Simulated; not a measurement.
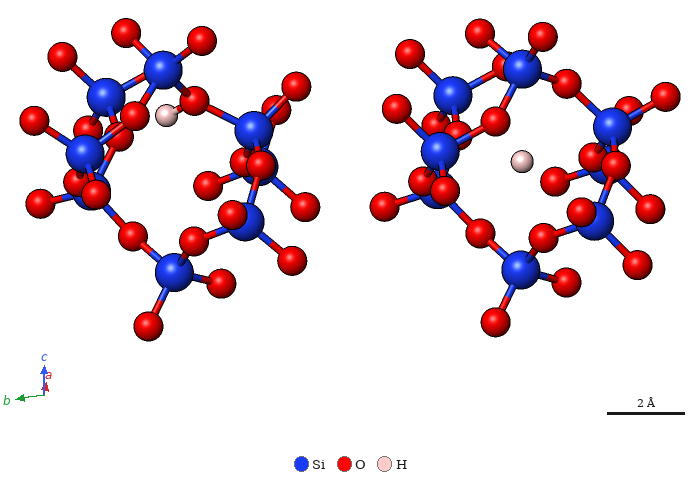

Two geometries of a defect cell of composition Si24O48H (cell charge +1), drawn at one scale. One is the start of a relaxation, the other its converged end. Style: ball-and-stick. Shown: the atoms within 5.0 Å of the atom that moves most (axes of the cell of the calculation, reduced to other axes (origin shifted)), from a free direction. Lengths and directions refer to the drawn axes.

Computed with DFT, PBEsol, PAW, plane waves. Set-up: plane-wave cutoff 420 eV; k-point mesh 1 × 1 × 1; mesh shifted by (0.25, 0.25, 0.25); no spin polarisation; atoms relaxed in a fixed cell; force threshold 0.03 eV/Å; at most 80 steps.

### Which one is relaxed?

The left one is the relaxed one. After 15 geometry steps the energy has fallen by 4.994 eV per cell of the calculation. Largest force component: 2.9 eV/Å at the start, 0.023 eV/Å at the end. The H atom moves most: 1.31 Å along [3 1 3]. By element the largest moves are H 1.31 Å, O 0.76 Å, Si 0.26 Å. The cell doesn't change. Among the contacts that change: H–O 2.365 → 1.052 Å, O–Si 1.596 → 1.738 Å, O–Si 1.581 → 1.667 Å, O–Si 1.612 → 1.679 Å. New near contacts form: H–O (2.37 → 1.05 Å). Among the angles between lasting bonds that change: Si–O–Si 145.2° → 133.0°, Si–O–Si 142.7° → 153.7°, Si–O–Si 143.0° → 134.0°.

Limits of the set-up: the cell is charged, on a uniform background, and energies carry no finite-size correction.

The run behind this (73 atoms in its input, 3 SCF iterations) took 20 s on one NVIDIA GB300 GPU, with 8 threads of Arm Neoverse V2. The host was shared with other jobs. The program was a development build.
